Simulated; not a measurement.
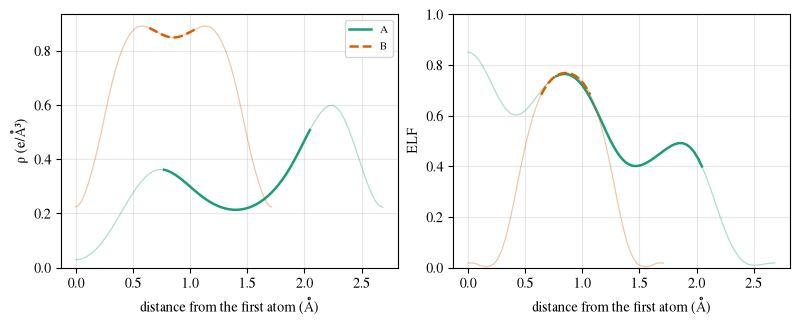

Figure. SiB4. Valence electron density and ELF along straight lines between neighbouring atoms. Thin, pale parts lie inside the atomic spheres.

Space group P6/mmm; a structure generated by program, which may or may not match a known phase.

Computed with DFT PBE, scalar-relativistic, plane waves, PAW.

The density is the valence pseudo-density of a PAW calculation; it isn't the true density close to the nuclei.

Input

```
crystal:
  lattice:
    - [3.4213820074, 0.0, 0.0]
    - [-1.7106910037, 2.9630037345, 0.0]
    - [0.0, 0.0, 5.4315955662]
  atoms:
    - { symbol: Si, position: [0.0, 0.0, 0.5] }
    - { symbol: B, position: [0.0, 0.0, 0.0] }
    - { symbol: B, position: [0.5, 0.0, 0.0] }
    - { symbol: B, position: [0.0, 0.5, 0.0] }
    - { symbol: B, position: [0.5, 0.5, 0.0] }
basis:
  ecutwfc: 420
kpoints:
  mp_grid: { grid: [12, 12, 8] }
hamiltonian:
  xc: pbe
scf:
  occupations: { method: gaussian, width: 0.1 }
output:
  forces: true
  stress: true
  eigenvalues: true
  write_density: true
  write_potential: true
  elf: true
  volumetric_format: npy
relax:
  adjacent_minimum: "off"
  f_tol: 0.01
  max_steps: 80
  cell: { stress_tol: 0.05 }
```

Command:

```sh
dft run input.yaml --threads 1 --pin off --max-ram 2560MiB --backend cpu --events-out ev --progress --plain --runs-dir out
```

Below, planes, directions and counts refer to the conventional cell (a = 3.42 Å, b = 3.42 Å, c = 5.37 Å, α = 90.00°, β = 90.00°, γ = 120.00°).

The fields are those of the run's last geometry, not of the input's.

Which curve belongs to which contact (B–B and Si–B)? The first atom named is at distance zero.

Curve A: Si–B (2.69 Å): ρ at the midpoint is about 0.22 e/Å³; the ELF peaks at about 0.75 in the valence shell of Si, 0.8 Å from its nucleus, and is about 0.45 at the midpoint. Curve B: B–B (1.71 Å): the density is about 0.85 e/Å³ at the midpoint; the ELF peaks at about 0.75 between the atoms.

The PBE cell relaxation behind this (5 atoms in its input) took 47 s (wall time) on one thread of Intel Xeon at 2.5 GHz (Skylake/Cascade Lake), with a peak memory of 0.39 GiB. The host was shared with other jobs. The program was a development build.
